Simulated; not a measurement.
## Geometry relaxation of AlRu

System: AlRu (P-6m2, 2 atoms in the cell).
Method: DFT PBE, scalar-relativistic, plane waves, PAW, no spin polarisation.

The structure was made by a generator, so it may or may not be a known phase. Figures and captions count atoms from 1; the log counts them from 0 in places.

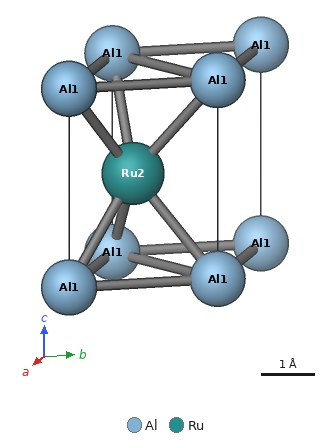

*The structure as given in the input (ball-and-stick view of the cell of the calculation, seen slightly off an axis; atoms are numbered from 1 in the order of the input).*

Near neighbours in the crystal (not all of them lie inside the picture): Al has 6 Al at 2.90 Å and 6 Ru at 2.57 Å; Ru has 6 Al at 2.57 Å and 6 Ru at 2.90 Å.

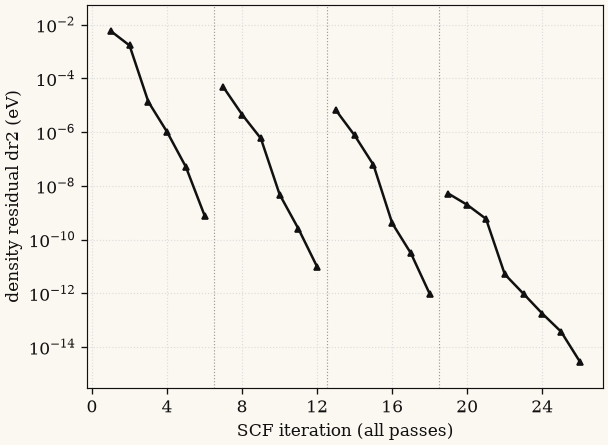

*Convergence of the self-consistent field: density residual dr2 against the SCF iteration. The dotted lines part the SCF passes of the relaxation: geometry steps, rejected trials and re-solves on a re-selected basis.*

The passes take 6, 6, 6 and 8 iterations.

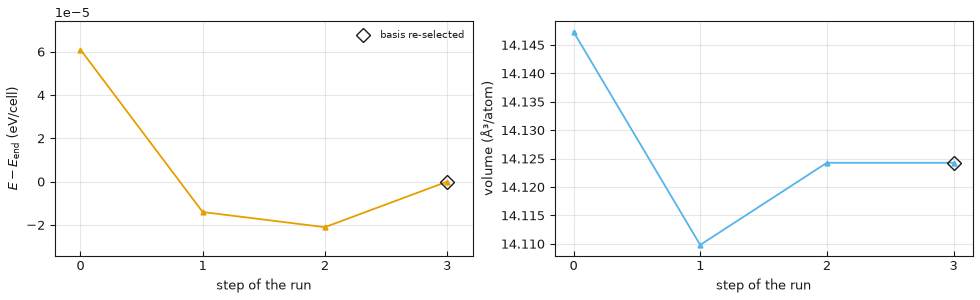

*Progress of the relaxation, step by step (the first geometry is step 0 here and step 1 in the log).*

The atoms keep their places relative to the cell (all moves are under 0.005 Å). After 2 geometry steps the energy has fallen by 0.1 meV per cell of the calculation. All forces vanish by symmetry, so only the cell relaxes. The pressure goes from −0.27 to 0.01 GPa. A last SCF at the same geometry on a re-selected plane-wave basis shifts the energy by +0.0 meV per cell of the calculation.

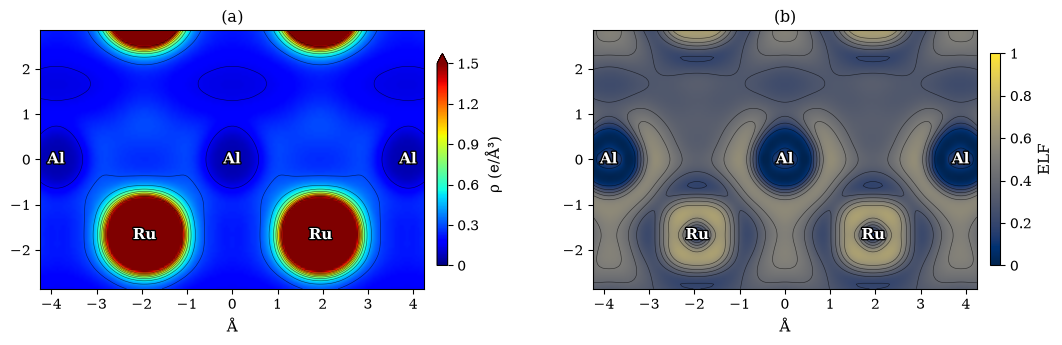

*(a) valence pseudo-density; (b) electron localisation function on the (110) plane of the conventional cell.*

Al–Ru (2.56 Å): the density is about 0.38 e/Å³ at the midpoint; the ELF is about 0.40 at the midpoint; no localised pair between them. Away from the nuclei the density in this plane falls to 0.13 e/Å³ at its lowest. The strong features right at Ru lie inside the PAW spheres (semicore, d or f shells) and say nothing about bonding. In a PAW calculation such maps are meaningful between the atoms, not at the nuclei.

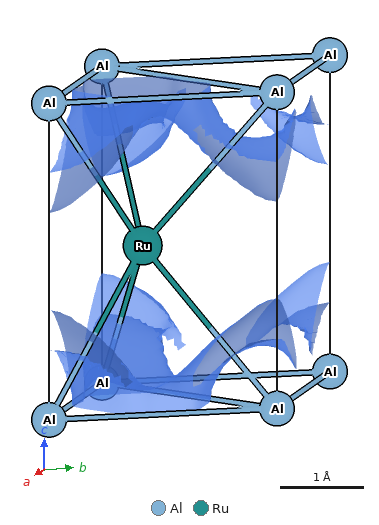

*Isosurface of the electron localisation function at 0.5 (blue), seen slightly off an axis. Core shells and regions of very low density are left out. Sticks mark near contacts. The outline is the cell set on symmetry axes.*

Values along the shortest contacts: Al–Ru (2.56 Å): the ELF is about 0.40 at the midpoint (no shared electron pair). Al–Al (2.90 Å): the ELF is about 0.50 at the midpoint; no localised pair between them.

These pictures come from the run below.

### Input file
```yaml
crystal:
  lattice:
    - [2.8989879063, 0.0, 0.0]
    - [-1.4494939531, 2.5105971721, 0.0]
    - [0.0, 0.0, 3.8875910292]
  atoms:
    - { symbol: Al, position: [0.0, 0.0, 0.0] }
    - { symbol: Ru, position: [0.6666666667, 0.3333333333, 0.5] }
basis:
  ecutwfc: 420
kpoints:
  mp_grid: { grid: [24, 24, 14] }
hamiltonian:
  xc: pbe
scf:
  occupations: { method: gaussian, width: 0.1 }
output:
  forces: true
  stress: true
  eigenvalues: true
  write_density: true
  write_potential: true
  elf: true
  volumetric_format: npy
relax:
  adjacent_minimum: "off"
  f_tol: 0.01
  max_steps: 80
  cell: { stress_tol: 0.05 }
```

Launch command:
```bash
dft run input.yaml --threads 1 --pin off --max-ram 2560MiB --backend cpu --events-out ev --progress --plain --runs-dir out
```

### The program's output
```
Engine: dft, x86_64-unknown-linux-gnu
Pseudopotentials: kind: paw
Pseudopotential: Al, paw, valence charge 3, recommended cutoff 420 eV (normal), Al.paw
Pseudopotential: Ru, paw, valence charge 16, recommended cutoff 420 eV (normal), Ru.paw
Functional definition: PBE
  parameter kappa = 0.804
  parameter beta = 0.06672455060314922
  exchange = pbe_x(kappa = kappa, mu = beta*pi^2/3)
  correlation = pbe_c(beta = beta)
Crystal: 2 atoms, lattice volume = 28.295 Å³
Basis set: ecut = 420 eV, 553 PW (Γ), exchange–correlation on 40×40×54 points (8 copies of the dense FFT grid, shifted against one another)
Bands: 14, of which v1, the nominal top of the filled ones, is band 10 counted from 1 (9 counted from 0)
Symmetry: 12 space group operations
Space group: P-6m2 (ITA 187), of the structure as read, at distance tolerance 3.0e-5 Å
k-points: 488 of 8064 (time reversal used)
Non-local potential: Al, projectors of the file, l = 0: 2, l = 1: 2, l = 2: 1
Non-local potential: Ru, projectors of the file, l = 0: 3, l = 1: 2, l = 2: 2, l = 3: 1
PAW form: soft (Blöchl's): semilocal exchange-correlation on the pseudo side does not see the compensation charge
PAW one-centre angular grid: Al, 110 points (default); XC on 64 Gauss nodes
PAW one-centre angular grid: Ru, 590 points (default); XC on 64 Gauss nodes
Initial density: superposition of atomic densities (neutral atoms: chi_scale 0, normalization atom), corrected by the library's trained network
Initial wavefunctions: pseudopotential atomic-orbital guess
Functional: x = pbe(κ = 0.804, μ = 0.2195149727645171), c = pbe(β = 0.06672455060314922)
SCF iter   1: F=—  HF=-6417.128608 eV  |F-HF|=—  |Δ(HF+E_count)|=         —  Δρ=6.82e-3  dr2=5.83e-3  ethr=1.77e-3  ⟨swp⟩=5.0  Hψ=36906  notcnv=0
preconditioner: auto → none  [metal: Δε(μ)=0.006 eV  Ē_g=8.436 eV  σ=0.100 eV  W_gap=0.03  n_scr=8 (ndim 8)  ℏωp=23.2 eV  f_vac=0.000  D(μ)=0.87/eV (n_scr^D=2)  sad-step TF]
SCF iter   2: F=—  HF=-6417.127679 eV  |F-HF|=—  |Δ(HF+E_count)|=   9.29e-4  Δρ=3.22e-3  dr2=1.69e-3  ethr=3.07e-5  ⟨swp⟩=2.0  Hψ=11489  notcnv=0
SCF iter   3: F=—  HF=-6417.127398 eV  |F-HF|=—  |Δ(HF+E_count)|=   2.81e-4  Δρ=2.98e-4  dr2=1.36e-5  ethr=8.90e-6  ⟨swp⟩=2.5  Hψ=10572  notcnv=0
SCF iter   4: F=—  HF=-6417.127342 eV  |F-HF|=—  |Δ(HF+E_count)|=   5.63e-5  Δρ=7.18e-5  dr2=1.02e-6  ethr=7.16e-8  ⟨swp⟩=2.5  Hψ=11135  notcnv=0
iter 5 did not close the SCF: its close was put off for the readings that it lacked (scf_convergence_deferred on its scf_iter line)
SCF iter   5: F=-6417.127342 eV  HF=-6417.127342 eV  |F-HF|=3.22e-8  |Δ(HF+E_count)|=   6.48e-8  Δρ=1.64e-5  dr2=5.12e-8  ethr=5.39e-9  ⟨swp⟩=2.5  Hψ=11170  notcnv=0
SCF iter   6: F=-6417.127342 eV  HF=-6417.127342 eV  |F-HF|=7.67e-10  |Δ(HF+E_count)|=   6.67e-9  Δρ=3.04e-6  dr2=7.83e-10  ethr=2.70e-10  ⟨swp⟩=6.2  Hψ=39050  notcnv=0
SCF 1 converged in 6 iterations: F = -6417.127342 eV  dr2 = 7.83e-10
  greatest PAW one-centre occupation: 0.998 electrons in one spin orbital (limit 2), on the Ru atom at site 1 (counted from 0), in its partial waves of l = 0
relax step   1: F+E_penalty+E_count = -6417.12734161 eV  Δ(F+E_penalty+E_count) = +0.000e0 eV  max|allowed force component| = 4.626e-18 eV/Å  Δτ_max = 0.0000 Å  P = -0.270 GPa  Ω = 28.295 Å³  (6 SCF iters, dr2 threshold 1.00e-7 eV, accepted)
Crystal: 2 atoms, lattice volume = 28.220 Å³
Initial density: handed on by an earlier stage of this run
Initial wavefunctions: those handed on with the density
iter 1 solved again at ethr=3.44e-7 eV; its pass at ethr=3.10e-3 eV (dr2=6.54e-5 eV) is discarded
SCF iter   1: F=—  HF=-6417.127484 eV  |F-HF|=—  |Δ(HF+E_count)|=         —  Δρ=3.41e-4  dr2=4.75e-5  ethr=3.44e-7  ⟨swp⟩=2.0  Hψ=40983  notcnv=0
preconditioner: auto → none  [metal: Δε(μ)=0.004 eV  Ē_g=8.449 eV  σ=0.100 eV  W_gap=0.02  n_scr=8 (ndim 8)  ℏωp=23.2 eV  f_vac=0.000  D(μ)=0.88/eV (n_scr^D=2)]
SCF iter   2: F=—  HF=-6417.127418 eV  |F-HF|=—  |Δ(HF+E_count)|=   6.54e-5  Δρ=1.26e-4  dr2=4.52e-6  ethr=2.50e-7  ⟨swp⟩=1.1  Hψ=6914  notcnv=0
SCF iter   3: F=—  HF=-6417.127417 eV  |F-HF|=—  |Δ(HF+E_count)|=   1.09e-6  Δρ=4.14e-5  dr2=5.81e-7  ethr=2.38e-8  ⟨swp⟩=1.2  Hψ=7348  notcnv=0
iter 4 did not close the SCF: its close was put off for the readings that it lacked (scf_convergence_deferred on its scf_iter line)
SCF iter   4: F=-6417.127417 eV  HF=-6417.127417 eV  |F-HF|=6.73e-11  |Δ(HF+E_count)|=   1.10e-7  Δρ=5.57e-6  dr2=4.76e-9  ethr=3.06e-9  ⟨swp⟩=2.6  Hψ=10852  notcnv=0
iter 5 did not close the SCF: its close was put off for the readings that it lacked (scf_convergence_deferred on its scf_iter line)
SCF iter   5: F=-6417.127417 eV  HF=-6417.127417 eV  |F-HF|=2.60e-10  |Δ(HF+E_count)|=  8.04e-10  Δρ=1.73e-6  dr2=2.53e-10  ethr=2.50e-11  ⟨swp⟩=2.4  Hψ=10353  notcnv=0
SCF iter   6: F=-6417.127417 eV  HF=-6417.127417 eV  |F-HF|=5.46e-12  |Δ(HF+E_count)|=  2.93e-10  Δρ=2.24e-7  dr2=9.58e-12  ethr=1.33e-12  ⟨swp⟩=4.0  Hψ=31481  notcnv=0
SCF 2 converged in 6 iterations: F = -6417.127417 eV  dr2 = 9.58e-12
relax step   2: F+E_penalty+E_count = -6417.12741715 eV  Δ(F+E_penalty+E_count) = -7.554e-5 eV  max|allowed force component| = 2.082e-17 eV/Å  Δτ_max = 0.0000 Å  P = +0.192 GPa  Ω = 28.220 Å³  energy of the carried Pulay correction = +3.568e-5 eV  (6 SCF iters, dr2 threshold 2.00e-7 eV, accepted)
Crystal: 2 atoms, lattice volume = 28.249 Å³
iter 1 solved again at ethr=4.40e-8 eV; its pass at ethr=3.10e-3 eV (dr2=8.36e-6 eV) is discarded
SCF iter   1: F=—  HF=-6417.127483 eV  |F-HF|=—  |Δ(HF+E_count)|=         —  Δρ=1.25e-4  dr2=6.55e-6  ethr=4.40e-8  ⟨swp⟩=2.0  Hψ=40928  notcnv=0
preconditioner: auto → none  [metal: Δε(μ)=0.002 eV  Ē_g=8.442 eV  σ=0.100 eV  W_gap=0.01  n_scr=8 (ndim 8)  ℏωp=23.2 eV  f_vac=0.000  D(μ)=0.87/eV (n_scr^D=2)]
SCF iter   2: F=—  HF=-6417.127424 eV  |F-HF|=—  |Δ(HF+E_count)|=   5.88e-5  Δρ=4.84e-5  dr2=7.53e-7  ethr=3.45e-8  ⟨swp⟩=1.1  Hψ=7016  notcnv=0
iter 3 did not close the SCF: its close was put off for the readings that it lacked (scf_convergence_deferred on its scf_iter line)
SCF iter   3: F=-6417.127424 eV  HF=-6417.127424 eV  |F-HF|=4.81e-8  |Δ(HF+E_count)|=   1.85e-7  Δρ=1.35e-5  dr2=6.05e-8  ethr=3.96e-9  ⟨swp⟩=1.1  Hψ=6979  notcnv=0
iter 4 did not close the SCF: its close was put off for the readings that it lacked (scf_convergence_deferred on its scf_iter line)
SCF iter   4: F=-6417.127424 eV  HF=-6417.127424 eV  |F-HF|=1.43e-10  |Δ(HF+E_count)|=   1.23e-8  Δρ=1.93e-6  dr2=4.06e-10  ethr=3.18e-10  ⟨swp⟩=2.3  Hψ=10822  notcnv=0
iter 5 did not close the SCF: its close was put off for the readings that it lacked (scf_convergence_deferred on its scf_iter line)
SCF iter   5: F=-6417.127424 eV  HF=-6417.127424 eV  |F-HF|=4.55e-11  |Δ(HF+E_count)|=  1.29e-10  Δρ=6.51e-7  dr2=3.05e-11  ethr=2.14e-12  ⟨swp⟩=2.4  Hψ=11016  notcnv=0
SCF iter   6: F=-6417.127424 eV  HF=-6417.127424 eV  |F-HF|=1.82e-12  |Δ(HF+E_count)|=  5.28e-11  Δρ=7.16e-8  dr2=9.45e-13  ethr=1.00e-12  ⟨swp⟩=4.0  Hψ=27988  notcnv=0
SCF 3 converged in 6 iterations: F = -6417.127424 eV  dr2 = 9.45e-13
relax step   3: F+E_penalty+E_count = -6417.12742419 eV  Δ(F+E_penalty+E_count) = -7.039e-6 eV  max|allowed force component| = 9.252e-18 eV/Å  Δτ_max = 0.0000 Å  P = +0.010 GPa  Ω = 28.249 Å³  energy of the carried Pulay correction = +2.220e-5 eV  (6 SCF iters, dr2 threshold 1.18e-7 eV, accepted)
Initial wavefunctions: pseudopotential atomic-orbital guess (no wavefunctions were taken with the density)
iter 1 solved again at ethr=1.19e-8 eV; its pass at ethr=3.10e-3 eV (dr2=2.26e-6 eV) is discarded
SCF iter   1: F=—  HF=-6417.127460 eV  |F-HF|=—  |Δ(HF+E_count)|=         —  Δρ=6.02e-6  dr2=5.12e-9  ethr=1.19e-8  ⟨swp⟩=3.0  Hψ=55428  notcnv=0
preconditioner: auto → none  [metal: Δε(μ)=0.002 eV  Ē_g=8.441 eV  σ=0.100 eV  W_gap=0.01  n_scr=8 (ndim 8)  ℏωp=23.2 eV  f_vac=0.000  D(μ)=0.87/eV (n_scr^D=2)]
SCF iter   2: F=—  HF=-6417.127403 eV  |F-HF|=—  |Δ(HF+E_count)|=   5.78e-5  Δρ=3.01e-6  dr2=1.96e-9  ethr=2.70e-11  ⟨swp⟩=2.0  Hψ=11558  notcnv=0
SCF iter   3: F=—  HF=-6417.127403 eV  |F-HF|=—  |Δ(HF+E_count)|=  6.37e-11  Δρ=1.85e-6  dr2=5.90e-10  ethr=1.03e-11  ⟨swp⟩=1.0  Hψ=6832  notcnv=0
iter 4 did not close the SCF: its close was put off for the readings that it lacked (scf_convergence_deferred on its scf_iter line)
SCF iter   4: F=-6417.127403 eV  HF=-6417.127403 eV  |F-HF|=1.82e-12  |Δ(HF+E_count)|=  7.46e-11  Δρ=1.99e-7  dr2=5.09e-12  ethr=3.11e-12  ⟨swp⟩=2.3  Hψ=9470  notcnv=0
iter 5 did not close the SCF: its close was put off for the readings that it lacked (scf_convergence_deferred on its scf_iter line)
SCF iter   5: F=-6417.127403 eV  HF=-6417.127403 eV  |F-HF|=9.09e-13  |Δ(HF+E_count)|=  1.82e-12  Δρ=5.86e-8  dr2=9.55e-13  ethr=1.00e-12  ⟨swp⟩=1.0  Hψ=6832  notcnv=0
iter 6 did not close the SCF: its close was put off for the readings that it lacked (scf_convergence_deferred on its scf_iter line)
SCF iter   6: F=-6417.127403 eV  HF=-6417.127403 eV  |F-HF|=1.82e-12  |Δ(HF+E_count)|=  2.73e-12  Δρ=2.18e-8  dr2=1.75e-13  ethr=1.00e-12  ⟨swp⟩=1.0  Hψ=6832  notcnv=0
iter 7 did not close the SCF: its close was put off for the readings that it lacked (scf_convergence_deferred on its scf_iter line)
SCF iter   7: F=-6417.127403 eV  HF=-6417.127403 eV  |F-HF|=0.00e0  |Δ(HF+E_count)|=    0.00e0  Δρ=1.04e-8  dr2=3.72e-14  ethr=1.00e-12  ⟨swp⟩=1.0  Hψ=6832  notcnv=0
SCF iter   8: F=-6417.127403 eV  HF=-6417.127403 eV  |F-HF|=0.00e0  |Δ(HF+E_count)|=  9.09e-13  Δρ=2.92e-9  dr2=2.86e-15  ethr=1.00e-12  ⟨swp⟩=2.0  Hψ=20300  notcnv=0
SCF 4 converged in 8 iterations: F = -6417.127403 eV  dr2 = 2.86e-15
relax step   4: F+E_penalty+E_count = -6417.12740258 eV  Δ(F+E_penalty+E_count) = +2.161e-5 eV  max|allowed force component| = 1.850e-17 eV/Å  Δτ_max = 0.0000 Å  P = +0.010 GPa  Ω = 28.249 Å³  stress off target by 2.32e-2 GPa  SCF on the basis re-selected at this cell (its energy is not comparable with the rows above)  (8 SCF iters)
basis re-selected at this cell: Δ(F+E_penalty+E_count) = +2.161e-5 eV, ΔP = -0.000 GPa vs the last step (what re-selecting the basis moved, of the pressure what is left beyond the Pulay correction that the steps carried, after the strain that the cell walked since its last selection, with what the two solves' SCF thresholds leave and, on support functions, any second-order correction that the steps lacked; it is no measure of the basis error at this ecutwfc). This SCF's stress stands 2.32e-2 GPa from its target on what of the cell is left free (relax.cell.stress_tol is 5.00e-2 GPa) and its largest allowed force component is 1.85e-17 eV/Å (relax.f_tol is 1.00e-2 eV/Å): within both
SCF converged after 8 iterations
Free energy (F): -6417.127403 eV
Harris-Foulkes:  -6417.127403 eV  (|F-HF|=0.00e0)
Internal energy: -6417.123031 eV  (E = F + TS)
E sigma→0 (E₀):  -6417.125217 eV
Entropy (-TS):   -0.004372 eV (-2.186 meV/atom)
Fermi energy:    15.314529 eV
--- Per-component energies (eV) ---
  E_band       = -138.539967
  E_kinetic    = 540.552147
  E_local      = -1946.188495  (includes V_loc(G=0)·N_el)
  E_nonlocal   = 354.496726
  E_hartree    = 704.318528
  E_xc         = -231.365435
  E_vxc        = -269.556146  (∫ρ·V_xc dr)
  E_paw        = -3928.950341  (= ΣΔE_a)
  E_vpaw       = -226.481073  (= ΣTr[D̂ρ^β])
  E_aug_tail   = -0.000183  (compensation charges beyond the density's cutoff)
  E_ewald      = -1909.985977
  E_smearing   = -0.004372  (= −TS)
  E_closure    = 0.000000  (closes the sum)
  Σ components = -6417.127403   (vs F -6417.127403, Δ=0.00e0)
--- Forces (eV/Å), atoms counted from 1 ---
  atom   1  Al    -0.00000000    -0.00000000     0.00000000
  atom   2  Ru    -0.00000000     0.00000000     0.00000000
  max |Σ_I F_I| component: 5.55e-17 eV/Å
--- Stress (GPa, compression-positive) ---
        0.003122       0.000000       0.000000
        0.000000       0.003122       0.000000
        0.000000       0.000000       0.023227
  P = ⅓ Tr σ = 0.0098 GPa (0.098 kbar)
--- Band table (eV; the first three rows and the last of 488) ---
  k-point 0: bands = ["-56.7909", "-26.6899", "-26.6786", "-26.6786", "5.6064", "11.2781", "13.6346", "13.6346", "15.3222", "15.3222", "15.4747", "21.9143", "27.1626", "27.1626"]
  k-point 1: bands = ["-56.7909", "-26.6906", "-26.6786", "-26.6786", "5.6660", "11.2420", "13.6368", "13.6368", "15.3004", "15.3066", "15.3066", "22.1488", "27.2637", "27.2637"]
  k-point 2: bands = ["-56.7909", "-26.6927", "-26.6786", "-26.6786", "5.8426", "11.1212", "13.6429", "13.6429", "14.8738", "15.2635", "15.2635", "22.7557", "27.5599", "27.5599"]
  k-point 487: bands = ["-56.7392", "-26.9522", "-26.9460", "-26.6362", "11.0564", "11.1798", "12.4886", "13.3774", "14.7104", "14.7739", "19.3631", "20.7925", "21.0782", "21.1790"]
--- Relaxed structure (3 steps of the walk, 3 accepted, 1 SCFs on fresh bases) ---
  F+E_penalty+E_count = -6417.12740258 eV   max|allowed force component| = 1.850e-17 eV/Å   (the final SCF, on the basis selected at the relaxed cell)
  cell:  # Å, volume = 28.2485 Å³
    - [2.89595334692405, -2.8837205664413462e-11, 0.0]
    - [-1.447976673437051, 2.5079691666252155, 0.0]
    - [0.0, 0.0, 3.8893966407177727]
  atoms:
    - { symbol: Al, position: [-2.7755575615628914e-17, 3.068481022083009e-34, 0.0] }
    - { symbol: Ru, position: [0.6666666666666665, 0.3333333333333333, 0.4999999999999999] }
```

### Trajectory as extended XYZ (Å, eV, eV/Å), 4 frames, from step=1 to step=4
```
2
Lattice="2.8990 0.0000 0.0000 -1.4495 2.5106 0.0000 0.0000 0.0000 3.8876" Properties=species:S:1:pos:R:3:forces:R:3 step=1 energy=-6417.12734 pressure_GPa=-0.27
Al    0.0000    0.0000    0.0000    0.0000   0.0000   0.0000
Ru    1.4495    0.8369    1.9438    0.0000   0.0000   0.0000
2
Lattice="2.8943 0.0000 0.0000 -1.4471 2.5065 0.0000 0.0000 0.0000 3.8899" Properties=species:S:1:pos:R:3:forces:R:3 step=2 energy=-6417.12742 pressure_GPa=0.19
Al    0.0000    0.0000    0.0000    0.0000   0.0000   0.0000
Ru    1.4471    0.8355    1.9450    0.0000   0.0000   0.0000
2
Lattice="2.8960 0.0000 0.0000 -1.4480 2.5080 0.0000 0.0000 0.0000 3.8894" Properties=species:S:1:pos:R:3:forces:R:3 step=3 energy=-6417.12742 pressure_GPa=0.01
Al    0.0000    0.0000    0.0000    0.0000   0.0000   0.0000
Ru    1.4480    0.8360    1.9447    0.0000   0.0000   0.0000
2
Lattice="2.8960 0.0000 0.0000 -1.4480 2.5080 0.0000 0.0000 0.0000 3.8894" Properties=species:S:1:pos:R:3:forces:R:3 step=4 energy=-6417.12740 pressure_GPa=0.01
Al    0.0000    0.0000    0.0000    0.0000   0.0000   0.0000
Ru    1.4480    0.8360    1.9447    0.0000   0.0000   0.0000
```

### Summary

| quantity | value |
| --- | --- |
| outcome | converged |
| space group (tolerance 0.01 Å) | P-6m2 (187) |
| electrons treated | 19 |
| free energy | −6417.1274 eV |
| Fermi energy | 15.315 eV |
| gap on the k-point mesh | none (metallic) |
| pressure | 0.01 GPa |
| final volume | 28.25 Å³ |
| largest force (length of the vector) at the end | under 0.001 eV/Å |
| final cell | a = 2.896 Å, b = 2.896 Å, c = 3.889 Å, α = 90.00°, β = 90.00°, γ = 120.00° |
| hardware | 1 thread of Intel Xeon @ 2.50GHz (Skylake/Cascade Lake), 128 GiB of memory available, shared host |
| wall time | 79 s |
| peak memory | 0.59 GiB |
